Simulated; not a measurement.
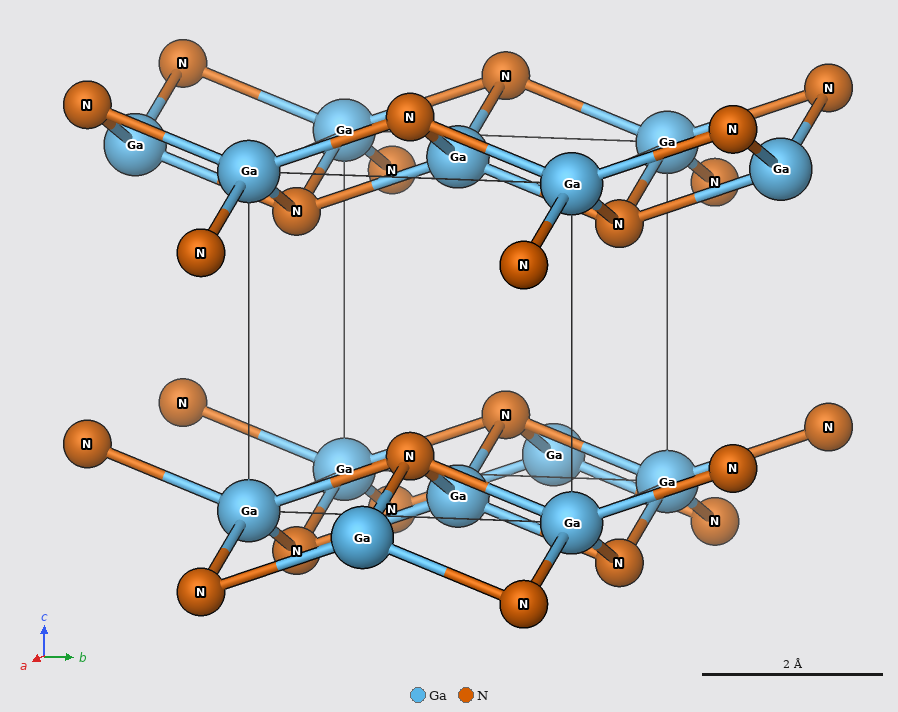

The crystal in a ball-and-stick representation, seen slightly off an axis. The wireframe shows the conventional unit cell. The bonded neighbours beyond the faces are included. Cell: a = 3.76 Å, b = 3.76 Å, c = 3.82 Å, α = 90.00°, β = 90.00°, γ = 90.00°.

Origin of the cell: a random cell made by a generator, so it need not be a real form of the compound. Earlier steps of the study may have refined or changed the cell and positions. A calculation with the program used it as input.

What can be read from this drawing?

This is GaN. The structure has P4/nmm (No. 129) symmetry and a primitive tetragonal lattice. There are 4 atoms in the cell: 2 Ga, 2 N. About every Ga there are four N at about 2.0 Å. Around each N lie four Ga at about 2.0 Å. Some metal-metal contacts may not be counted. The contacts within bonding distance build GaN layers parallel to (001).

The numbers come from an electronic-structure code, DFT PBE, scalar-relativistic, plane waves, PAW, using wavefunction cutoff 420 eV, an 8×8×8 k-point grid, Gaussian smearing of 0.02 eV, no spin polarisation.

How large a gap does the method give, if there is one?

A semiconductor at this level, with a gap of 0.83 eV, indirect.

List the Bader charges.

Ga +1.57 e; N -1.57 e.

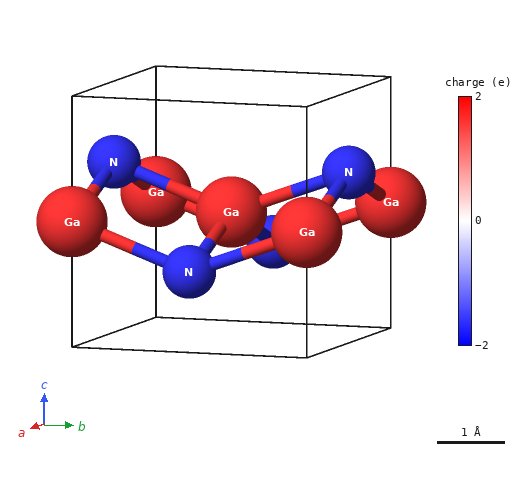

The atoms coloured by those charges. The run's cell of 4 atoms is drawn, so axes and origin can differ from the first picture.

Is the structure in equilibrium?

Yes. The largest force is 0.01 eV/Å. The pressure is 0.0 GPa, close to zero.

Run time: the PBE single point behind this (4 atoms in its input) took 67 s on one thread of Intel Xeon Platinum 8259CL (Skylake/Cascade Lake), with a peak memory of 0.45 GiB. The command was `dft run input.yaml --threads 1 --pin off --max-ram 2560MiB --backend cpu --events-out ev --progress --plain --runs-dir out`. The host was shared, and the program was a development build.
